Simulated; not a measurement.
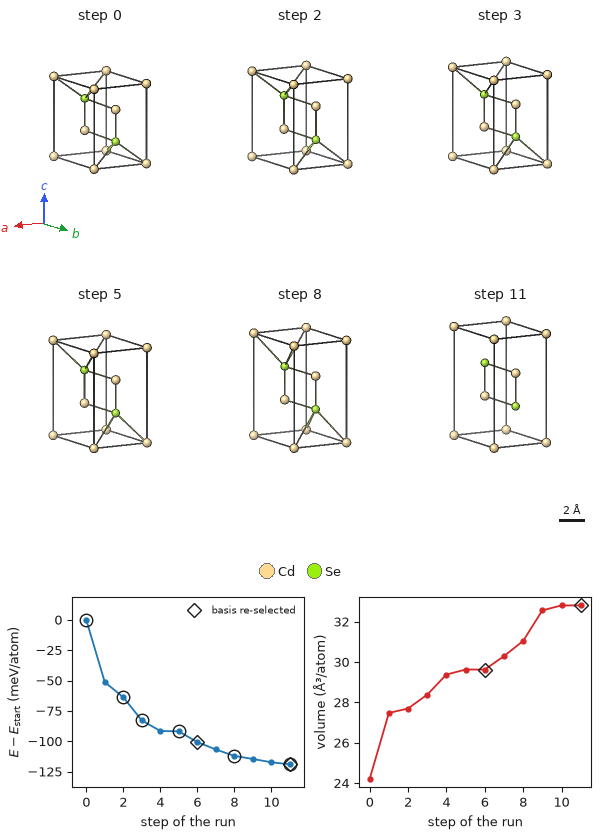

Frames of a relaxation of a crystal of Cd3Se2 (built on the A-type sesquioxide_164 type) (coarse preliminary run), marked on the history of the run. Style: ball-and-stick. Shown: the cell of the calculation, from a free direction.

Case: anti-A-type sesquioxide type (P-3m1, No. 164).

Method: DFT PBE, scalar-relativistic, plane waves, PAW.

The input:
```yaml
crystal:
  lattice:
    - [4.4790867375, 0.0, 0.0]
    - [-2.2395433687, 3.8790029004, 0.0]
    - [0.0, 0.0, 6.9687313961]
  atoms:
    - { symbol: Cd, position: [0.0, 0.0, 0.0] }
    - { symbol: Cd, position: [0.3333333333, 0.6666666667, 0.645] }
    - { symbol: Cd, position: [0.6666666667, 0.3333333333, 0.355] }
    - { symbol: Se, position: [0.3333333333, 0.6666666667, 0.245] }
    - { symbol: Se, position: [0.6666666667, 0.3333333333, 0.755] }
basis:
  ecutwfc: 420
kpoints:
  mp_grid: { grid: [6, 6, 4] }
hamiltonian:
  xc: pbe
scf:
  occupations: { method: gaussian, width: 0.1 }
  lower_state_search: "off"
output:
  forces: true
  stress: true
  eigenvalues: true
relax:
  adjacent_minimum: "off"
  f_tol: 0.04
  max_steps: 70
  cell: { stress_tol: 0.4 }
```

Command:
```bash
dft run input.yaml --threads 1 --pin off --max-ram 2560MiB --backend cpu --events-out ev --progress --plain --runs-dir out
```

Question: Describe the path.

Answer: The largest moves relative to the cell, 0.63 Å, are those of Se4 and Se5. Se4 goes along +c. Largest moves by element: Se 0.63 Å, Cd 0.28 Å. The volume changes by +35.5 %, with a = b 4.479 → 4.469 Å (−0.2 %), c 6.969 → 9.483 Å (+36.1 %). Near-neighbour distances that change, for instance: Cd1–Se4 3.099 → 3.919 Å, Cd2–Se4 2.787 → 2.891 Å, Cd2–Se5 2.697 → 2.672 Å. The space group stays P-3m1 (No. 164). After 9 accepted moves (11 points after the start) the energy has fallen by 119 meV per atom. Largest force component: 0.22 eV/Å at the start, 0.024 eV/Å at the end. Pressure: 6.25 GPa at the start and 0.15 GPa at the end. The SCF was repeated twice at an unchanged geometry on a basis and grid sized afresh for the cell, which shifted the energy by 8.8 meV per atom at most. Energy changes below include the shifts from bases selected anew. From step 0 to 2: Se atoms move most (0.07 Å), volume +14.4 %, energy −63.7 meV per atom. From step 2 to 3: Se atoms move most (0.17 Å), volume +2.5 %, energy −19.1 meV per atom. From step 3 to 5: Se atoms move most (0.08 Å), volume +4.4 %, energy −9.0 meV per atom. From step 5 to 8: Se atoms move most (0.13 Å), volume +4.8 %, energy −20.2 meV per atom. From step 8 to 11: Cd atoms move most (0.11 Å), volume +5.7 %, energy −7.0 meV per atom.

```json
{"step": "0", "E − E(0), meV/atom": "0.00", "largest force component, eV/Å": "0.2165", "pressure, GPa": "6.25", "volume, Å³/atom": "24.215", "note": ""}
{"step": "1", "E − E(0), meV/atom": "-51.31", "largest force component, eV/Å": "0.3645", "pressure, GPa": "-0.41", "volume, Å³/atom": "27.479", "note": ""}
{"step": "2", "E − E(0), meV/atom": "-63.69", "largest force component, eV/Å": "0.2742", "pressure, GPa": "-0.08", "volume, Å³/atom": "27.699", "note": ""}
{"step": "3", "E − E(0), meV/atom": "-82.83", "largest force component, eV/Å": "0.0847", "pressure, GPa": "0.83", "volume, Å³/atom": "28.387", "note": ""}
{"step": "4", "E − E(0), meV/atom": "-91.48", "largest force component, eV/Å": "0.0213", "pressure, GPa": "0.06", "volume, Å³/atom": "29.383", "note": ""}
{"step": "5", "E − E(0), meV/atom": "-91.84", "largest force component, eV/Å": "0.0055", "pressure, GPa": "-0.17", "volume, Å³/atom": "29.630", "note": ""}
{"step": "6", "E − E(0), meV/atom": "-100.66", "largest force component, eV/Å": "0.0087", "pressure, GPa": "0.40", "volume, Å³/atom": "29.630", "note": "same geometry, new basis"}
{"step": "7", "E − E(0), meV/atom": "-106.73", "largest force component, eV/Å": "0.0421", "pressure, GPa": "0.20", "volume, Å³/atom": "30.295", "note": ""}
{"step": "8", "E − E(0), meV/atom": "-112.02", "largest force component, eV/Å": "0.0767", "pressure, GPa": "0.57", "volume, Å³/atom": "31.049", "note": ""}
{"step": "9", "E − E(0), meV/atom": "-114.56", "largest force component, eV/Å": "0.1477", "pressure, GPa": "-0.05", "volume, Å³/atom": "32.563", "note": ""}
{"step": "10", "E − E(0), meV/atom": "-117.25", "largest force component, eV/Å": "0.0246", "pressure, GPa": "0.04", "volume, Å³/atom": "32.808", "note": ""}
{"step": "11", "E − E(0), meV/atom": "-118.97", "largest force component, eV/Å": "0.0240", "pressure, GPa": "0.15", "volume, Å³/atom": "32.808", "note": "same geometry, new basis"}
```

The PBE cell relaxation behind this (5 atoms in its input) took 2.1 min of wall time on one thread of Arm Neoverse V2, with a peak memory of 0.49 GiB. The host was shared, so the time is rough. The program was a development build.
